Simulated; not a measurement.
**Mending a single-point calculation on EuGa2**

System: EuGa2 (6 atoms in the cell).
Method of run A: DFT, PBE, plane waves, PAW, spin-polarised.

The structure is a generated one, with these elements put on the sites of a known structure type; it need not be a known phase. Some settings of this run were made unusual or wrong on purpose. Text and figures count atoms from 1; the logs count them from 0 in places.

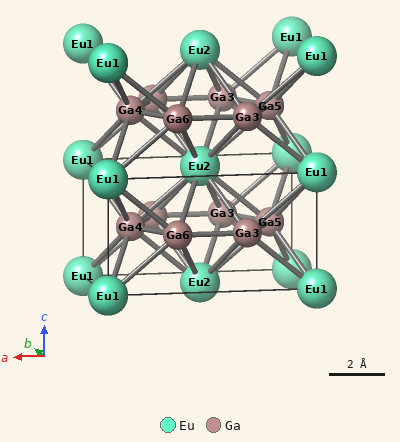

Fig. 1: The input geometry (ball-and-stick view of the cell of the calculation, repeated 1 × 1 × 2, seen slightly off an axis; atoms are numbered from 1 in the order of the input). Near neighbours in the crystal (not all of them lie inside the picture): Eu has 12 Ga at 3.39 Å; Ga has 6 Eu at 3.39 Å and 3 Ga at 2.61 Å.

Input file, run A:
```yaml
crystal:
  lattice:
    - [0.0, 7.82116878, 0.0]
    - [4.51555689, 0.0, 0.0]
    - [0.0, 0.0, 4.32259316]
  atoms:
    - { symbol: Eu, position: [0.0, 0.0, 0.0], spin: 6.8 }
    - { symbol: Eu, position: [0.5, 0.5, 0.0], spin: 6.8 }
    - { symbol: Ga, position: [0.33335, 0.99995, 0.5] }
    - { symbol: Ga, position: [0.83335, 0.49995, 0.5] }
    - { symbol: Ga, position: [0.16665, 0.49995, 0.5] }
    - { symbol: Ga, position: [0.66665, 0.99995, 0.5] }
kpoints:
  mp_grid: { grid: [3, 4, 4], shift: [0, 0, 0] }
magnetization:
  spin_polarized: true
scf:
  occupations: { method: gaussian, width: 1.0 }
  max_iter: 60
hamiltonian:
  pseudopotentials: { kind: paw }
  xc: pbe
basis:
  ecutwfc: 420
output:
  forces: true
  stress: true
  eigenvalues: true
```

Launched with:
```bash
dft run input.yaml --threads 1 --pin off --max-ram 2560MiB --backend cpu --events-out ev --progress --plain --runs-dir out
```

Hardware: 1 thread of Intel Xeon (Sapphire Rapids), 64 GiB of memory available, shared host.

Output, shortened to warnings, some set-up lines, iterations and results (run A):
```
Basis set: ecut = 420 eV, 2991 PW (Γ), exchange–correlation on 108×64×60 points (8 copies of the dense FFT grid, shifted against one another)
Symmetry: 8 space group operations
k-points: 18 of 48 (time reversal used)
Initial density: superposition of atomic densities (chi_scale 0.1, normalization cell)
[...]
SCF iter   1: F=—  HF=-32668.949603 eV  |F-HF|=—  |Δ(HF+E_count)|=         —  Δρ=2.51e-2 (↑2.51e-2 ↓1.77e-2)  dr2=6.95e-1  dr2_m=4.69e-1  M=13.451 μB ∫|m|=13.537 μB  β_m=0.30 …
SCF iter   2: F=—  HF=-32669.131554 eV  |F-HF|=—  |Δ(HF+E_count)|=   1.82e-1  Δρ=1.67e-2 (↑1.67e-2 ↓1.29e-2)  dr2=3.74e-1  dr2_m=2.07e-1  M=13.434 μB ∫|m|=13.525 μB  β_m=0.51 …
SCF iter   3: F=—  HF=-32669.446684 eV  |F-HF|=—  |Δ(HF+E_count)|=   3.15e-1  Δρ=8.50e-3 (↑8.50e-3 ↓4.49e-3)  dr2=9.91e-2  dr2_m=3.58e-2  M=13.499 μB ∫|m|=13.605 μB  β_m=0.61 …
SCF iter   4: F=—  HF=-32669.597828 eV  |F-HF|=—  |Δ(HF+E_count)|=   1.51e-1  Δρ=3.54e-3 (↑3.54e-3 ↓1.52e-3)  dr2=3.08e-2  dr2_m=3.16e-3  M=13.584 μB ∫|m|=13.699 μB  β_m=0.80 …
SCF iter   5: F=—  HF=-32669.658231 eV  |F-HF|=—  |Δ(HF+E_count)|=   6.04e-2  Δρ=1.56e-3 (↑1.56e-3 ↓6.25e-4)  dr2=9.77e-3  dr2_m=7.24e-4  M=13.690 μB ∫|m|=13.803 μB  β_m=0.90 …
[... 5 lines ...]
SCF iter  11: F=—  HF=-32669.662221 eV  |F-HF|=—  |Δ(HF+E_count)|=   6.88e-7  Δρ=1.01e-5 (↑1.01e-5 ↓5.33e-6)  dr2=4.96e-7  dr2_m=2.64e-8  M=13.688 μB ∫|m|=13.801 μB  β_m=0.90 …
SCF iter  12: F=—  HF=-32669.662221 eV  |F-HF|=—  |Δ(HF+E_count)|=   1.90e-8  Δρ=2.48e-6 (↑2.48e-6 ↓2.34e-6)  dr2=6.83e-8  dr2_m=5.36e-10  M=13.688 μB ∫|m|=13.801 μB  …
SCF iter  13: F=—  HF=-32669.662221 eV  |F-HF|=—  |Δ(HF+E_count)|=   6.38e-9  Δρ=1.27e-6 (↑1.27e-6 ↓3.75e-7)  dr2=4.12e-9  dr2_m=5.29e-10  M=13.688 μB ∫|m|=13.801 μB  …
SCF iter  14: F=-32669.662221 eV  HF=-32669.662221 eV  |F-HF|=1.00e-8  |Δ(HF+E_count)|=   1.60e-9  Δρ=2.46e-6 (↑2.46e-6 ↓2.39e-7)  dr2=9.66e-9  dr2_m=2.13e-9  M=13.688 μB …
SCF 1 converged in 14 iterations: F = -32669.662221 eV  dr2 = 9.66e-9
SCF converged after 14 iterations
Magnetization: 13.6883 μB (49.8441 up, 36.1559 down)
Absolute magnetization: 13.7953 μB (∫|ρ↑−ρ↓|, with the PAW one-centre terms)
Spin contamination: 0.4154 ħ² per cell (⟨S²⟩ above its minimum at these occupations)
Per-site moments (μB) at R_I (Å): [(6.658378581287222, 1.3968222567846993), (6.658378581287224, 1.396822256784699), (-0.005976574666209808, 1.0753031661792751), (-0.00597657466620994, 1.0753031661792751), (-0.005976574666209803, 1.0753031661792751), (-0.005976574666209803, 1.0753031661792751)]
Free energy (F): -32669.662221 eV
Harris-Foulkes:  -32669.662221 eV  (|F-HF|=1.00e-8)
Internal energy: -32666.937223 eV  (E = F + TS)
E sigma→0 (E₀):  -32668.299722 eV
Entropy (-TS):   -2.724998 eV (-454.166 meV/atom)
Fermi energy:    9.598346 eV
--- Per-component energies (eV) ---
  E_band       = -226.373513
  E_kinetic    = 1169.762494
  E_local      = -11645.950290  (includes V_loc(G=0)·N_el)
  E_nonlocal   = 2610.552347
  E_hartree    = 5167.801703
  E_xc         = -635.260965
  E_vxc        = -642.898088  (∫ρ·V_xc dr)
  E_paw        = -20707.781526  (= ΣΔE_a)
  E_vpaw       = -2053.437334  (= ΣTr[D̂ρ^β])
  E_aug_tail   = -0.000466  (compensation charges beyond the density's cutoff)
  E_ewald      = -8626.060521
  E_smearing   = -2.724998  (= −TS)
  E_closure    = -0.000000  (closes the sum)
  Σ components = -32669.662221   (vs F -32669.662221, Δ=0.00e0)
--- Forces (eV/Å), atoms counted from 1 ---
  atom   1  Eu    -0.00052015    -0.00000000     0.00000000
  atom   2  Eu    -0.00052015    -0.00000000     0.00000000
  atom   3  Ga     0.00026010     0.00153826     0.00000000
  atom   4  Ga     0.00026010     0.00153826     0.00000000
  atom   5  Ga     0.00026010    -0.00153826     0.00000000
  atom   6  Ga     0.00026010    -0.00153826     0.00000000
  max |Σ_I F_I| component: 7.82e-8 eV/Å
--- Stress (GPa, compression-positive) ---
       -3.517825       0.000000       0.000000
        0.000000      -4.282347       0.000000
        0.000000       0.000000      -2.484691
  P = ⅓ Tr σ = -3.4283 GPa (-34.283 kbar)
```

> What went wrong, and how is the input to be mended?

A setting was made wrong on purpose: a smearing of electronvolts (`scf.occupations`). So wide a smearing fills empty bands and washes out gaps and moments. The program still converged; that alone doesn't make its numbers results for the intended system.

A run of the same system that converges differs from this input as follows (lines with − go, lines with + come):
```diff
-  occupations: { method: gaussian, width: 1.0 }
-  max_iter: 60
+  occupations: { method: fermi_dirac }
```

Output, shortened to warnings, some set-up lines, iterations and results (run B):
```
Basis set: ecut = 420 eV, 2991 PW (Γ), exchange–correlation on 108×64×60 points (8 copies of the dense FFT grid, shifted against one another)
Symmetry: 8 space group operations
k-points: 18 of 48 (time reversal used)
Initial density: superposition of atomic densities (chi_scale 0.1, normalization cell)
[...]
SCF iter   1: F=—  HF=-32666.999869 eV  |F-HF|=—  |Δ(HF+E_count)|=         —  Δρ=2.95e-2 (↑2.95e-2 ↓1.81e-2)  dr2=8.20e-1  dr2_m=5.98e-1  M=13.815 μB ∫|m|=13.875 μB  β_m=0.30 …
SCF iter   2: F=—  HF=-32667.314792 eV  |F-HF|=—  |Δ(HF+E_count)|=   3.15e-1  Δρ=1.95e-2 (↑1.95e-2 ↓1.32e-2)  dr2=4.08e-1  dr2_m=2.65e-1  M=13.828 μB ∫|m|=13.895 μB  β_m=0.50 …
SCF iter   3: F=—  HF=-32667.839449 eV  |F-HF|=—  |Δ(HF+E_count)|=   5.25e-1  Δρ=1.10e-2 (↑1.10e-2 ↓4.68e-3)  dr2=1.44e-1  dr2_m=5.63e-2  M=13.989 μB ∫|m|=14.071 μB  β_m=0.63 …
SCF iter   4: F=—  HF=-32668.162192 eV  |F-HF|=—  |Δ(HF+E_count)|=   3.23e-1  Δρ=4.93e-3 (↑4.93e-3 ↓1.88e-3)  dr2=7.00e-2  dr2_m=5.56e-3  M=14.168 μB ∫|m|=14.264 μB  β_m=0.82 …
SCF iter   5: F=—  HF=-32668.264483 eV  |F-HF|=—  |Δ(HF+E_count)|=   1.02e-1  Δρ=1.64e-3 (↑1.64e-3 ↓8.85e-4)  dr2=1.44e-2  dr2_m=8.48e-4  M=14.304 μB ∫|m|=14.405 μB  β_m=0.91 …
[... 5 lines ...]
SCF iter  11: F=—  HF=-32668.267457 eV  |F-HF|=—  |Δ(HF+E_count)|=   4.11e-8  Δρ=2.77e-5 (↑2.77e-5 ↓6.77e-6)  dr2=1.68e-6  dr2_m=2.52e-7  M=14.286 μB ∫|m|=14.386 μB  β_m=0.97 …
SCF iter  12: F=—  HF=-32668.267457 eV  |F-HF|=—  |Δ(HF+E_count)|=   1.74e-7  Δρ=2.04e-6 (↑1.82e-6 ↓2.04e-6)  dr2=5.34e-8  dr2_m=2.48e-10  M=14.286 μB ∫|m|=14.386 μB  …
SCF iter  13: F=-32668.267457 eV  HF=-32668.267457 eV  |F-HF|=6.81e-8  |Δ(HF+E_count)|=  4.11e-10  Δρ=6.37e-6 (↑6.37e-6 ↓7.78e-7)  dr2=7.09e-8  dr2_m=1.39e-8  M=14.286 μB …
SCF iter  14: F=-32668.267457 eV  HF=-32668.267457 eV  |F-HF|=1.22e-8  |Δ(HF+E_count)|=   3.00e-9  Δρ=2.93e-6 (↑2.93e-6 ↓2.72e-7)  dr2=1.24e-8  dr2_m=3.09e-9  M=14.286 μB …
SCF 1 converged in 14 iterations: F = -32668.267457 eV  dr2 = 1.24e-8
SCF converged after 14 iterations
an eigenvalue changed by more than its tolerance at an iteration that met the thresholds in force, so the SCF went on 1 time: the last check found none over its tolerance
Magnetization: 14.2855 μB (50.1428 up, 35.8572 down)
Absolute magnetization: 14.3838 μB (∫|ρ↑−ρ↓|, with the PAW one-centre terms)
Spin contamination: 0.0847 ħ² per cell (⟨S²⟩ above its minimum at these occupations)
Per-site moments (μB) at R_I (Å): [(6.807714142646651, 1.3968222567846993), (6.807714142646649, 1.396822256784699), (0.006497168389904859, 1.0753031661792751), (0.006497168389904818, 1.0753031661792751), (0.006497168389904697, 1.0753031661792751), (0.0064971683899047675, 1.0753031661792751)]
Free energy (F): -32668.267457 eV
Harris-Foulkes:  -32668.267457 eV  (|F-HF|=1.22e-8)
Internal energy: -32668.038439 eV  (E = F + TS)
E sigma→0 (E₀):  -32668.152948 eV
Entropy (-TS):   -0.229017 eV (-38.170 meV/atom)
Fermi energy:    9.539474 eV
--- Per-component energies (eV) ---
  E_band       = -214.791155
  E_kinetic    = 1165.717252
  E_local      = -11666.881860  (includes V_loc(G=0)·N_el)
  E_nonlocal   = 2624.562873
  E_hartree    = 5183.615934
  E_xc         = -632.904096
  E_vxc        = -639.964350  (∫ρ·V_xc dr)
  E_paw        = -20716.087555  (= ΣΔE_a)
  E_vpaw       = -2065.464032  (= ΣTr[D̂ρ^β])
  E_aug_tail   = -0.000466  (compensation charges beyond the density's cutoff)
  E_ewald      = -8626.060521
  E_smearing   = -0.229017  (= −TS)
  E_closure    = -0.000000  (closes the sum)
  Σ components = -32668.267457   (vs F -32668.267457, Δ=0.00e0)
--- Forces (eV/Å), atoms counted from 1 ---
  atom   1  Eu    -0.00055504    -0.00000000     0.00000000
  atom   2  Eu    -0.00055504    -0.00000000     0.00000000
  atom   3  Ga     0.00027753    -0.03646168     0.00000000
  atom   4  Ga     0.00027753    -0.03646168     0.00000000
  atom   5  Ga     0.00027753     0.03646168     0.00000000
  atom   6  Ga     0.00027753     0.03646168     0.00000000
  max |Σ_I F_I| component: 4.50e-8 eV/Å
--- Stress (GPa, compression-positive) ---
       -3.038501       0.000000       0.000000
        0.000000      -4.209335       0.000000
        0.000000       0.000000      -3.141167
  P = ⅓ Tr σ = -3.4630 GPa (-34.630 kbar)
```

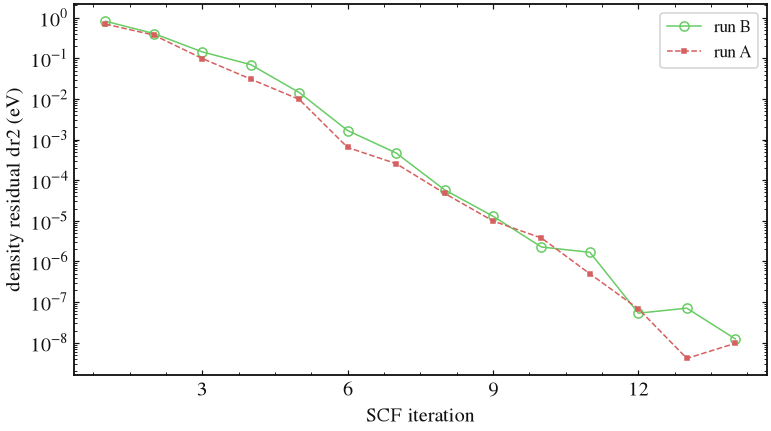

Fig. 2: Convergence of the two runs: density residual dr2 against the SCF iteration. Run B takes 14 iterations in all, and run A takes 14.

The two runs side by side:

| quantity | run A | run B |
| --- | --- | --- |
| outcome | converged | converged |
| free energy per atom (eV) | −5444.9437 | −5444.7112 |
| energy per atom, smearing taken to zero (eV) | −5444.7166 | −5444.6922 |
| net moment of the cell (μB) | 13.69 | 14.29 |
| absolute moment of the cell (μB) | 13.80 | 14.38 |
| pressure (GPa) | −3.43 | −3.46 |
| largest force (eV/Å) | 0.002 | 0.036 |
| SCF iterations | 14 | 14 |
| irreducible k-points | 18 | 18 |
| plane waves at Γ | 2991 | 2991 |
| wall time (shared host) | 65 s | 68 s |

The total energy of run B is 24.5 meV per atom higher, which measures the change of settings and not a stability. The net moment of the cell goes from 13.69 to 14.29 μB. The largest force goes from 0.002 to 0.036 eV/Å. The number of SCF iterations is the same.
